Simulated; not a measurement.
```cif
data_structure
_symmetry_space_group_name_H-M 'P 1'
_symmetry_Int_Tables_number 1
_cell_length_a 3.4807
_cell_length_b 3.4807
_cell_length_c 8.3724
_cell_angle_alpha 90.000
_cell_angle_beta 90.000
_cell_angle_gamma 90.000
_cell_volume 101.43
loop_
_atom_site_label
_atom_site_type_symbol
_atom_site_fract_x
_atom_site_fract_y
_atom_site_fract_z
_atom_site_occupancy
Zn1 Zn 0.00000 0.00000 0.50000 1
Zn2 Zn 0.50000 0.50000 0.00000 1
Zn3 Zn 0.50000 0.00000 0.25000 1
Zn4 Zn 0.00000 0.50000 0.75000 1
Zn5 Zn 0.00000 0.50000 0.25000 1
Zn6 Zn 0.50000 0.00000 0.75000 1
N1 N 0.00000 0.00000 0.00000 1
N2 N 0.50000 0.50000 0.50000 1
```

Space group I4/mmm; started from the TiAl3 (D0_22)_139 prototype, which need not be the ambient phase; computed without spin polarisation.

Theory: DFT PBE, scalar-relativistic, plane waves, PAW.

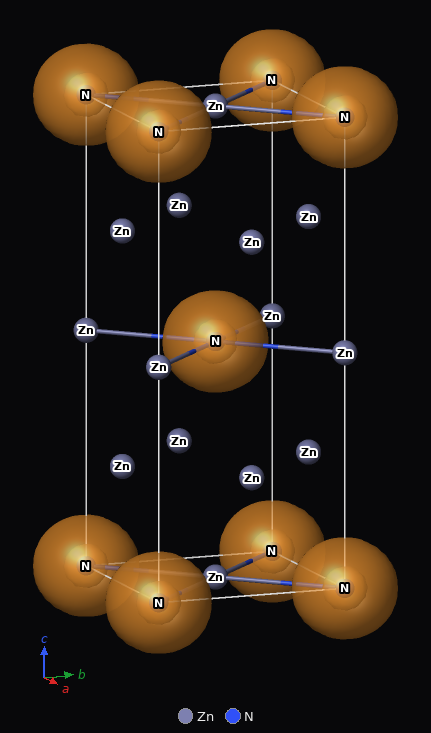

Zn3N. Isosurface of the electron localisation function at 0.65 (orange), seen slightly off an axis. Only the valence region is drawn (cores and ρ < 0.01 e/Å³ removed). Sticks mark near contacts.

Core electrons are frozen (PAW), and the valence fields are smoothed inside the atomic spheres.

### What do the ELF domains correspond to?

The ELF exceeds this value in two regions wrapped around N (the valence shell of each), counted in one cell of 8 atoms. Any copies at cell faces, edges or corners count once.

Values along some short contacts:
Zn–N (2.46 Å): the ELF peaks at about 0.85 in the valence shell of N, 0.6 Å from its nucleus, and drops to about 0.15 between the two atoms; no localised pair shows between them.

### Metal or insulator at this level of theory?

It is gapless in this calculation (a metal or semimetal).

Cost: the PBE cell relaxation behind this (4 atoms in its input) took 6.2 min on one thread of Arm Neoverse V2, with a peak memory of 0.76 GiB. Launch command: `dft run input.yaml --threads 1 --pin off --max-ram 2560MiB --backend cpu --events-out ev --progress --plain --runs-dir out`. The host was shared with other jobs. The program was a development build.
